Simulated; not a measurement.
**Run report: Ta, geometry relaxation (part 2 of 2)**

The same run, continued: Ta (slab, 5 atoms in the cell); DFT, PBE, all-electron LAPW, scalar-relativistic, no spin polarisation; 9×9×1 k-mesh, Fermi–Dirac smearing of 0.08 eV. It belongs to a series of runs on one base structure; here: atoms relaxed, LAPW.

Geometry of the input (Å; fractional positions):
```
4.6946  0.0000  0.0000
-2.3473  4.0656  0.0000
0.0000  0.0000  19.8331
Ta 0.8333  0.1667  0.4154
Ta 0.1667  0.8333  0.4560
Ta 0.5000  0.5000  0.5000
Ta 0.8333  0.1667  0.5440
Ta 0.1667  0.8333  0.5846
```

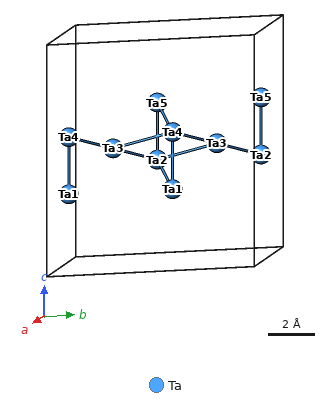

The geometry at step 2 of the log (ball-and-stick view of the 1 × 2 repeat of the cell, with the vacuum cut short, seen slightly off an axis; atoms are numbered from 1 in the order of the input).

## Output, continued
```
--- Forces (eV/Å), atoms counted from 1 ---
  atom   1  Ta    -0.00000000     0.00000000     0.00375411
  atom   2  Ta     0.00000000    -0.00000000     0.00070751
  atom   3  Ta     0.00000000     0.00000000     0.00000028
  atom   4  Ta    -0.00000000     0.00000000    -0.00070764
  atom   5  Ta     0.00000000    -0.00000000    -0.00375424
  max |Σ_I F_I| component: 1.17e-8 eV/Å
--- Stress (GPa, compression-positive) ---
       -1.510102      -0.000000       0.000000
        0.000000      -1.510102      -0.000000
        0.000000      -0.000000      -0.004478
  P = ⅓ Tr σ = -1.0082 GPa (-10.082 kbar)
--- Band table (eV; the first three rows and the last of 12) ---
  k-point 0: bands = ["-391.8113", "-391.8113", "-391.7871", "-391.7871", "-391.7871", "-391.7871", "-391.7765", "-391.7515", "-391.7515", "-391.1422", "-391.1422", "-391.1264", "-391.1264", "-391.1264", "-391.1264", "-213.3638", "-213.3638", "-213.3638", "-213.3638", "-213.3400", "-213.3359", "-213.3359", "-213.3290", "-213.3290", "-213.3290", "-213.3290", "-213.3184", "-213.3184", "-213.2935", "-213.2935", "-212.6995", "-212.6995", "-212.6995", "-212.6995", "-212.6712", "-212.6712", "-212.6671", "-212.6671", "-212.6671", "-212.6671", "-64.3726", "-64.3486", "-64.3239", "-63.7115", "-63.7100", "-31.2666", "-31.2290", "-31.0285", "-31.0285", "-30.9993", "-30.9993", "-30.9235", "-30.9235", "-30.8293", "-30.2164", "-30.2164", "-30.0624", "-30.0391", "-30.0391", "-30.0121", "-16.2300", "-16.2300", "-16.2298", "-16.2298", "-16.2235", "-16.2235", "-16.2232", "-16.2232", "-16.2214", "-16.2173", "-16.2122", "-16.1997", "-16.1997", "-16.1921", "-16.1920", "-16.1918", "-16.1897", "-16.1735", "-16.1735", "-16.1729", "-16.1717", "-15.5747", "-15.5747", "-15.5706", "-15.5706", "-15.5650", "-15.5605", "-15.5605", "-15.5580", "-15.5555", "-15.5555", "-15.5484", "-15.5427", "-15.5415", "-15.5358", "-3.5353", "-0.4267", "0.0088", "0.0088", "1.7688", "1.7688", "2.0693", "2.1075", "2.2223", "2.2223", "2.5329", "2.7610", "2.7610", "3.5392", "3.5392", "3.9760", "5.5182", "5.5182", "5.8968", "5.9582", "5.9582", "6.3010", "6.9409", "6.9409", "7.0651", "7.1018", "7.6734", "7.6734", "8.5274", "8.8199", "8.8199", "9.1737", "10.7486", "11.0067"]
  k-point 1: bands = ["-391.8113", "-391.8113", "-391.7871", "-391.7871", "-391.7871", "-391.7871", "-391.7765", "-391.7515", "-391.7515", "-391.1422", "-391.1422", "-391.1264", "-391.1264", "-391.1264", "-391.1264", "-213.3638", "-213.3638", "-213.3638", "-213.3638", "-213.3400", "-213.3359", "-213.3359", "-213.3290", "-213.3290", "-213.3290", "-213.3290", "-213.3184", "-213.3184", "-213.2935", "-213.2935", "-212.6995", "-212.6995", "-212.6995", "-212.6995", "-212.6712", "-212.6712", "-212.6671", "-212.6671", "-212.6671", "-212.6671", "-64.3710", "-64.3486", "-64.3244", "-63.7119", "-63.7107", "-31.2778", "-31.2338", "-31.1086", "-31.0873", "-30.9298", "-30.9188", "-30.9170", "-30.9077", "-30.8343", "-30.2135", "-30.2109", "-30.0672", "-30.0563", "-30.0392", "-30.0103", "-16.2305", "-16.2302", "-16.2299", "-16.2298", "-16.2238", "-16.2238", "-16.2230", "-16.2229", "-16.2207", "-16.2173", "-16.2121", "-16.2000", "-16.1997", "-16.1918", "-16.1918", "-16.1917", "-16.1899", "-16.1735", "-16.1733", "-16.1727", "-16.1718", "-15.5750", "-15.5749", "-15.5713", "-15.5705", "-15.5644", "-15.5607", "-15.5604", "-15.5582", "-15.5554", "-15.5553", "-15.5484", "-15.5429", "-15.5412", "-15.5362", "-3.3667", "-0.3888", "0.0530", "0.0976", "1.3142", "1.7056", "1.8902", "2.0904", "2.1797", "2.3320", "2.7063", "2.7847", "3.0194", "3.5703", "3.6426", "4.1443", "5.3164", "5.4395", "5.8026", "5.8764", "5.9343", "6.3901", "6.8583", "7.0014", "7.1592", "7.1863", "7.6386", "7.7153", "8.2919", "8.6028", "8.6076", "9.2645", "10.7977", "10.9973"]
  k-point 2: bands = ["-391.8113", "-391.8113", "-391.7871", "-391.7871", "-391.7871", "-391.7871", "-391.7765", "-391.7515", "-391.7515", "-391.1422", "-391.1422", "-391.1264", "-391.1264", "-391.1264", "-391.1264", "-213.3638", "-213.3638", "-213.3638", "-213.3638", "-213.3400", "-213.3359", "-213.3359", "-213.3290", "-213.3290", "-213.3290", "-213.3290", "-213.3184", "-213.3184", "-213.2935", "-213.2935", "-212.6995", "-212.6995", "-212.6995", "-212.6995", "-212.6712", "-212.6712", "-212.6671", "-212.6671", "-212.6671", "-212.6671", "-64.3666", "-64.3488", "-64.3260", "-63.7130", "-63.7125", "-31.3094", "-31.2461", "-31.1905", "-31.0956", "-30.9358", "-30.9241", "-30.8394", "-30.8330", "-30.8093", "-30.2125", "-30.1962", "-30.1306", "-30.0412", "-30.0400", "-30.0074", "-16.2315", "-16.2306", "-16.2302", "-16.2298", "-16.2242", "-16.2241", "-16.2229", "-16.2226", "-16.2194", "-16.2172", "-16.2121", "-16.2007", "-16.1995", "-16.1915", "-16.1913", "-16.1911", "-16.1903", "-16.1734", "-16.1729", "-16.1723", "-16.1722", "-15.5757", "-15.5756", "-15.5723", "-15.5703", "-15.5633", "-15.5612", "-15.5600", "-15.5588", "-15.5553", "-15.5551", "-15.5483", "-15.5435", "-15.5404", "-15.5371", "-2.8841", "-0.2916", "0.1077", "0.3561", "0.7777", "1.5231", "1.6482", "1.9510", "2.1165", "2.4894", "2.7365", "2.7731", "3.5148", "3.6862", "3.7656", "4.6545", "4.9850", "5.2682", "5.3420", "5.6381", "5.9344", "6.6053", "6.7601", "7.1016", "7.3169", "7.4299", "7.5752", "7.6179", "7.9137", "8.0837", "8.8322", "9.4734", "9.6214", "10.1890"]
  k-point 11: bands = ["-391.8113", "-391.8113", "-391.7871", "-391.7871", "-391.7871", "-391.7871", "-391.7765", "-391.7515", "-391.7515", "-391.1422", "-391.1422", "-391.1264", "-391.1264", "-391.1264", "-391.1264", "-213.3638", "-213.3638", "-213.3638", "-213.3638", "-213.3400", "-213.3359", "-213.3359", "-213.3290", "-213.3290", "-213.3290", "-213.3290", "-213.3184", "-213.3184", "-213.2935", "-213.2935", "-212.6995", "-212.6995", "-212.6995", "-212.6995", "-212.6712", "-212.6712", "-212.6671", "-212.6671", "-212.6671", "-212.6671", "-64.3520", "-64.3520", "-64.3307", "-63.7163", "-63.7163", "-31.3420", "-31.3420", "-31.0939", "-31.0836", "-31.0047", "-31.0047", "-30.7840", "-30.7840", "-30.7497", "-30.1744", "-30.1744", "-30.1673", "-30.1049", "-29.9985", "-29.9985", "-16.2327", "-16.2311", "-16.2311", "-16.2311", "-16.2238", "-16.2235", "-16.2235", "-16.2235", "-16.2170", "-16.2170", "-16.2120", "-16.2005", "-16.2005", "-16.1906", "-16.1906", "-16.1903", "-16.1903", "-16.1731", "-16.1726", "-16.1726", "-16.1713", "-15.5789", "-15.5755", "-15.5755", "-15.5684", "-15.5612", "-15.5612", "-15.5610", "-15.5571", "-15.5571", "-15.5548", "-15.5466", "-15.5466", "-15.5390", "-15.5390", "-0.6810", "-0.5561", "-0.5561", "0.6204", "0.6204", "0.8644", "2.1167", "2.4398", "2.4398", "2.6059", "2.6059", "3.1846", "3.3287", "3.6352", "3.6352", "4.2074", "4.2907", "4.2907", "5.2524", "5.2524", "5.4849", "6.3812", "6.6556", "6.6556", "7.2862", "7.2862", "7.9806", "8.3053", "8.8934", "8.8934", "9.1255", "9.4496", "9.6613", "9.6613"]
--- Relaxed structure (3 steps of the walk, 3 accepted, 0 SCFs on fresh bases) ---
  F+E_penalty+E_count = -2122839.05047095 eV   max|allowed force component| = 3.754e-3 eV/Å
  atoms:
    - { symbol: Ta, position: [0.8333333333333334, 0.1666666666666667, 0.4153941795803837] }
    - { symbol: Ta, position: [0.16666666666666669, 0.8333333333333336, 0.45596417919718246] }
    - { symbol: Ta, position: [0.5, 0.5, 0.4999999986207141] }
    - { symbol: Ta, position: [0.8333333333333334, 0.1666666666666667, 0.5440358213724742] }
    - { symbol: Ta, position: [0.16666666666666669, 0.8333333333333336, 0.5846058212292453] }
```

## Trajectory as extended XYZ (Å, eV, eV/Å), 3 frames, from step=1 to step=3
```
5
Lattice="4.6946 0.0000 0.0000 -2.3473 4.0656 0.0000 0.0000 0.0000 19.8331" Properties=species:S:1:pos:R:3:forces:R:3 step=1 energy=-2122839.05045
Ta    3.5209    0.6776    8.2389    0.0000   0.0000  -0.0084
Ta   -1.1736    3.3880    9.0444    0.0000   0.0000  -0.0146
Ta    1.1736    2.0328    9.9166    0.0000   0.0000   0.0000
Ta    3.5209    0.6776   10.7887    0.0000   0.0000   0.0146
Ta   -1.1736    3.3880   11.5942    0.0000   0.0000   0.0084
5
Lattice="4.6946 0.0000 0.0000 -2.3473 4.0656 0.0000 0.0000 0.0000 19.8331" Properties=species:S:1:pos:R:3:forces:R:3 step=2 energy=-2122839.05045
Ta    3.5209    0.6776    8.2394    0.0000   0.0000  -0.0006
Ta   -1.1736    3.3880    9.0417    0.0000   0.0000   0.0125
Ta    1.1736    2.0328    9.9166    0.0000   0.0000   0.0000
Ta    3.5209    0.6776   10.7914    0.0000   0.0000  -0.0125
Ta   -1.1736    3.3880   11.5937    0.0000   0.0000   0.0006
5
Lattice="4.6946 0.0000 0.0000 -2.3473 4.0656 0.0000 0.0000 0.0000 19.8331" Properties=species:S:1:pos:R:3:forces:R:3 step=3 energy=-2122839.05047
Ta    3.5209    0.6776    8.2386    0.0000   0.0000   0.0038
Ta   -1.1736    3.3880    9.0432    0.0000   0.0000   0.0007
Ta    1.1736    2.0328    9.9166    0.0000   0.0000   0.0000
Ta    3.5209    0.6776   10.7899    0.0000   0.0000  -0.0007
Ta   -1.1736    3.3880   11.5945    0.0000   0.0000  -0.0038
```

## Summary

| quantity | value |
| --- | --- |
| outcome | converged |
| electrons in bands | 215 |
| free energy | −2122839.0505 eV |
| Fermi energy | 3.216 eV |
| final volume | 378.54 Å³ |
| largest force (length of the vector) at the end | 0.004 eV/Å |
| wall time | 11 min (CPU time 22 min) |
| peak memory | 1.8 GiB |

Spin–orbit coupling is left out, which matters for Ta.

Hardware: 2 threads of Arm Neoverse V2. The host was shared, and the program was a development build.
